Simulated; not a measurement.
System: WO3.

Input file:

```
crystal:
  lattice:
    - [5.4110078815, 0.0, 0.0]
    - [0.0, 5.4110078815, 0.0]
    - [0.0, 0.0, 3.8261760569]
  atoms:
    - { symbol: W, position: [0.5, 0.5, 0.5] }
    - { symbol: W, position: [0.0, 0.0, 0.5] }
    - { symbol: O, position: [0.2493277964, 0.7493277964, 0.5] }
    - { symbol: O, position: [0.7493277964, 0.7506722036, 0.5] }
    - { symbol: O, position: [0.2506722036, 0.2493277964, 0.5] }
    - { symbol: O, position: [0.7506722036, 0.2506722036, 0.5] }
    - { symbol: O, position: [0.5, 0.5, 0.0] }
    - { symbol: O, position: [0.0, 0.0, 0.0] }
basis:
  ecutwfc: 420
kpoints:
  mp_grid: { grid: [6, 6, 8] }
  band_path:
    path:
      - [[0.0, 0.0, 0.0], [0.0, 0.5, 0.0], [0.5, 0.5, 0.0], [0.0, 0.0, 0.0], [0.0, 0.0, 0.5], [0.0, 0.5, 0.5], [0.5, 0.5, 0.5], [0.0, 0.0, 0.5]]
      - [[0.0, 0.5, 0.0], [0.0, 0.5, 0.5]]
      - [[0.5, 0.5, 0.0], [0.5, 0.5, 0.5]]
    npoints: 14
hamiltonian:
  xc: pbe
scf:
  occupations: { method: gaussian, width: 0.02 }
  n_extra_bands: 20
output:
  forces: true
  stress: true
  eigenvalues: true
  populations: true
  dos: { projected: true, de: 0.02, nscf_kmesh: { grid: [9, 9, 12] } }
  bader: true
  write_density: true
  write_potential: true
  elf: true
  volumetric_format: npy
```

Launched as:

```sh
dft run input.yaml --threads 1 --pin off --max-ram 2560MiB --backend cpu --events-out ev --progress --plain --runs-dir out
```

Space group P4/mbm; a structure from a database of computed crystals, not necessarily the ambient phase; a generated structure, not necessarily the stable one.

Method: DFT PBE, scalar-relativistic, plane waves, PAW.

**Predict the valence pseudo-density and electron localisation function between the atoms.**

W–O (1.91 Å): ρ at the midpoint is about 1.1 e/Å³; the ELF peaks at about 0.80 in the valence shell of O, 0.6 Å from its nucleus, and drops to about 0.25 between the two atoms.
Bader's partition of the density gives W +3.10 and O −1.03 e.

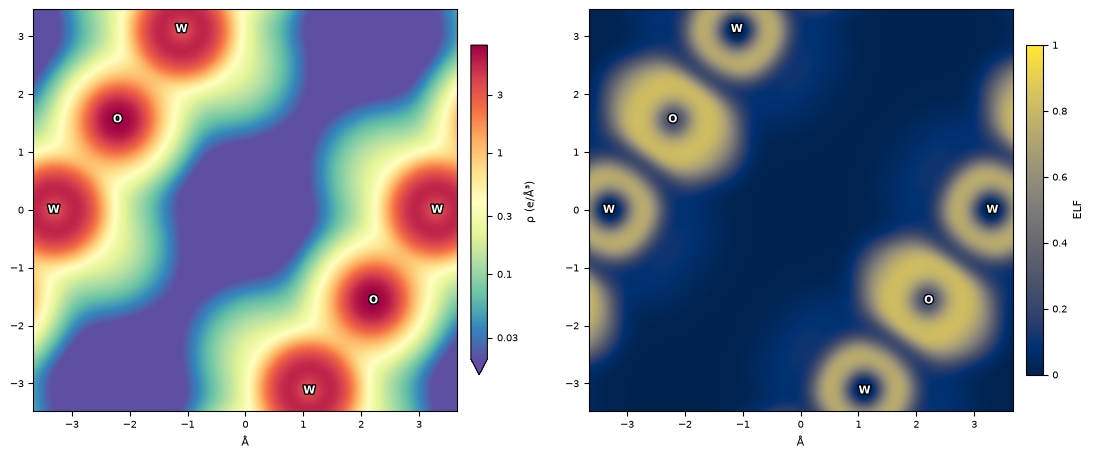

Computed valence pseudo-density and electron localisation function on the (111) plane of the calculation cell, in this order. 

Core electrons are frozen (PAW), and the valence fields are smoothed inside the atomic spheres.

Run time: the PBE single point behind this (8 atoms in its input) took 2.5 min of wall time on one thread of Arm Neoverse V1, with a peak memory of 0.64 GiB. The host was shared, so the time is rough. The program was a development build.
